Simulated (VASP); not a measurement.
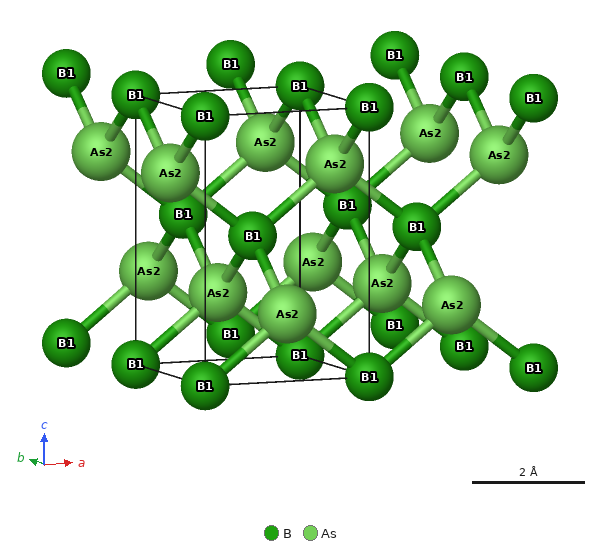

Figure 1. The input geometry of run 1 (ball-and-stick view of the cell 2 times as large as that of the calculation, set on its symmetry axes, repeated 2 × 2 × 1, seen slightly off an axis; atoms are numbered from 1 in the order of the input). Near neighbours in the crystal (not all of them lie inside the picture): B has 4 As at 2.02 Å; As has 4 B at 2.02 Å.

# Mending a single-point calculation on BAs

System: BAs (I-4m2, 2 atoms in the cell).
Method of run 1: DFT, plane waves, PAW, settings varied from a r2SCAN run (VASP 6.6.1).

The structure was built on a prototype by a generator. Some settings of this run were made unusual or wrong on purpose. The geometry comes from this level: r2SCAN (a point of a series of strains). 

INCAR, run 1:
```
ENCUT = 520.000000
SIGMA = 0.010000
EDIFF = 1.00e-07
ALGO = Normal
METAGGA = R2SCAN
PREC = Accurate
IBRION = -1
ISIF = 2
ISMEAR = 0
NBANDS = 11
NSW = 0
LASPH = .TRUE.
LCHARG = .FALSE.
LWAVE = .FALSE.
LREAL = .FALSE.
NELM = 92
NELECT = 12
```

KPOINTS, run 1:
```
KPOINTS created by Atomic Simulation Environment
0
Gamma
10 10 10
0 0 0
```

POSCAR, run 1:
```
B  As
 1.0000000000000000
     0.0000000000000000    2.2701215427000001    2.4479674292000002
     2.2701215427000001    0.0000000000000000    2.4479674292000002
     2.2701215427000001    2.2701215427000001    0.0000000000000000
 B   As
   1   1
Cartesian
  0.0000000000000000  0.0000000000000000  0.0000000000000000
  1.1350607713500001  1.1350607713500001  1.2239837146000001
```

Launched with:
```bash
mpirun -np 1 vasp_std
```

Hardware: 1 CPU thread, shared host.

OSZICAR and lines of OUTCAR (run 1):
```
N       E                     dE             d eps       ncg     rms          rms(c)
DAV:   1     0.623265533129E+02    0.62327E+02   -0.62996E+03  2244   0.105E+03
DAV:   2     0.189588289651E+02   -0.43368E+02   -0.41239E+02  2985   0.171E+02
DAV:   3     0.175399093072E+02   -0.14189E+01   -0.13928E+01  2808   0.285E+01
DAV:   4     0.175336079029E+02   -0.63014E-02   -0.63004E-02  2505   0.178E+00
DAV:   5     0.175335874781E+02   -0.20425E-04   -0.20426E-04  2752   0.895E-02    0.142E+01
DAV:   6     0.193293065432E+02    0.17957E+01   -0.85149E+00  2538   0.201E+01    0.554E+00
DAV:   7     0.194655811501E+02    0.13627E+00   -0.30959E-01  2767   0.435E+00    0.262E+00
DAV:   8     0.195126900853E+02    0.47109E-01   -0.50469E-02  2421   0.215E+00    0.239E-01
DAV:   9     0.195127984384E+02    0.10835E-03   -0.12578E-03  2643   0.302E-01    0.109E-01
DAV:  10     0.195126763477E+02   -0.12209E-03   -0.10421E-03  2419   0.245E-01    0.345E-02
DAV:  11     0.195127208788E+02    0.44531E-04   -0.11514E-04  2487   0.841E-02    0.612E-03
DAV:  12     0.195127189297E+02   -0.19492E-05   -0.37567E-06  2673   0.177E-02    0.425E-03
DAV:  13     0.195127177009E+02   -0.12287E-05   -0.32873E-06  2436   0.154E-02    0.170E-03
DAV:  14     0.195127175708E+02   -0.13014E-06   -0.10630E-07  1647   0.286E-03    0.994E-04
DAV:  15     0.195127175564E+02   -0.14406E-07   -0.14140E-07  1517   0.360E-03
   1 F= 0.19512718E+02 E0= 0.19512749E+02  d E =-.638383E-04
[... from OUTCAR:]
   NELECT =      12.0000    total number of electrons
 E-fermi :  11.8199
  free  energy   TOTEN  =        19.5127175564 eV
  energy  without entropy=       19.5127813946  energy(sigma->0) =       19.51274948
```

What went wrong, and how is the input to be mended?

Answer. Some settings of this run were drawn to be unusual or wrong (NELM = 92; NELECT changed by +4 from the neutral count). It converged; results that depend on the unusual settings are not reference values.

A run of the same system that converges differs from this input as follows (lines with − go, lines with + come):
```diff
+NELM = 120
-NELM = 92
-NELECT = 12
```

OSZICAR and lines of OUTCAR (run 2):
```
N       E                     dE             d eps       ncg     rms          rms(c)
DAV:   1     0.110062826061E+01    0.11006E+01   -0.39228E+03  2244   0.664E+02
DAV:   2    -0.231100105934E+02   -0.24211E+02   -0.23193E+02  2985   0.111E+02
DAV:   3    -0.237721970125E+02   -0.66219E+00   -0.66077E+00  2808   0.168E+01
DAV:   4    -0.237735896951E+02   -0.13927E-02   -0.13926E-02  2505   0.899E-01
DAV:   5    -0.237735914848E+02   -0.17898E-05   -0.17898E-05  2752   0.343E-02    0.556E+00
DAV:   6    -0.221422557646E+02    0.16313E+01   -0.10942E+00  2400   0.556E+00    0.311E+00
DAV:   7    -0.220926307275E+02    0.49625E-01   -0.23907E-01  2645   0.255E+00    0.102E+00
DAV:   8    -0.220890885331E+02    0.35422E-02   -0.16242E-02  2590   0.979E-01    0.104E-01
DAV:   9    -0.220893129964E+02   -0.22446E-03   -0.47471E-04  2632   0.152E-01    0.462E-02
DAV:  10    -0.220893773402E+02   -0.64344E-04   -0.34481E-05  2496   0.512E-02    0.169E-02
DAV:  11    -0.220893798383E+02   -0.24981E-05   -0.73764E-06  2550   0.234E-02    0.563E-03
DAV:  12    -0.220893800856E+02   -0.24728E-06   -0.12274E-07  2584   0.287E-03    0.131E-03
DAV:  13    -0.220893802941E+02   -0.20855E-06   -0.25213E-08  1317   0.114E-03    0.809E-04
DAV:  14    -0.220893802748E+02    0.19297E-07   -0.10916E-09  1191   0.269E-04
   1 F= -.22089380E+02 E0= -.22089380E+02  d E =-.258944E-24
       N       E                     dE             ncg
DAV:   1     0.120031368242E+04   -0.17726E+04      154
DAV:   2     0.101770702978E+04   -0.18261E+03      213
DAV:   3     0.101316214145E+04   -0.45449E+01      201
DAV:   4     0.101315334469E+04   -0.87968E-02      169
DAV:   5     0.101315332887E+04   -0.15821E-04      203
DAV:   6     0.101315332883E+04   -0.40731E-07      175
[... from OUTCAR:]
   NELECT =       8.0000    total number of electrons
 E-fermi :   7.2824
  free  energy   TOTEN  =       -22.0893802748 eV
  energy  without entropy=      -22.0893802748  energy(sigma->0) =      -22.08938027
```

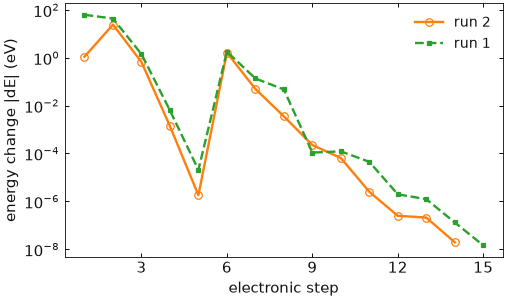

Figure 2. Convergence of the two runs: energy change |dE| against the electronic step. Run 2 takes 14 steps in all, and run 1 takes 15.

The two runs side by side:

```tsv
quantity	run 1	run 2
outcome	converged	converged
free energy per atom (eV)	9.7564	−11.0447
gap on the mesh (eV)	0.00	0.65
pressure (GPa)	350.43	13.93
largest force (eV/Å)	0.000	0.000
SCF iterations	15	14
irreducible k-points	102	102
```

The total energies belong to different systems, so their difference says nothing on which is more stable or more accurate. A gap of 0.65 eV opens on the mesh, where run 1 has none. The pressure goes from 350.43 to 13.93 GPa. A charged cell is computed with a uniform neutralising background, so its energy and pressure depend on the cell and aren't those of a real crystal. The SCF takes 14 iterations against 15.

Cost: of two timed runs behind this (inputs of 2 atoms), the shorter took 50 s of wall time and the longer 52 s, on one MPI rank of Intel Xeon 6975P-C. Of these: r2SCAN single point, 50 s. The machines were shared with other jobs.
